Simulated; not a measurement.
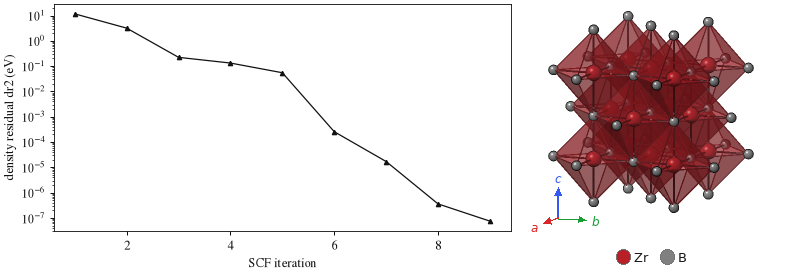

Beside the plot: the structure in its conventional cell.

The plot shows the SCF iterations of a calculation: density residual dr2.

ZrB (2 atoms in the cell), run with an electronic-structure code.

```
crystal:
  lattice:
    - [0.0, 2.325, 2.325]
    - [2.325, 0.0, 2.325]
    - [2.325, 2.325, 0.0]
  atoms:
    - { symbol: Zr, position: [0.0, 0.0, 0.0] }
    - { symbol: B, position: [0.5, 0.5, 0.5] }
kpoints:
  mp_grid: { grid: [12, 12, 12] }
scf:
  occupations: { method: fermi_dirac, width: 0.05 }
  max_iter: 50
hamiltonian:
  xc: pbe
  pseudopotentials: { kind: paw }
  hubbard: { sites: [{ species: Zr, l: d, u_eff: 20.0 }] }
output:
  forces: true
  stress: true
  populations: true
  efg:
    quadrupole_moments_barn: { Zr: -0.176, B: 0.04059 }
    contact_densities: true
```

Command:
```bash
dft run input.yaml --threads 1 --pin off --max-ram 3072MiB --backend cpu --events-out ev --progress --plain --runs-dir out
```

Was self-consistency reached?

It converged, after 9 iterations. The residual falls at every step.

Is anything amiss with this input?

The input holds a fault (an enormous or negative U). The SCF closed all the same, which doesn't make the results meaningful for the real system.

Timing: the run behind this (2 atoms in its input) took 6.5 s of wall time on one thread of Arm Neoverse V1, with a peak memory of 0.32 GiB. The host was shared, so the time is rough. The program was a development build.
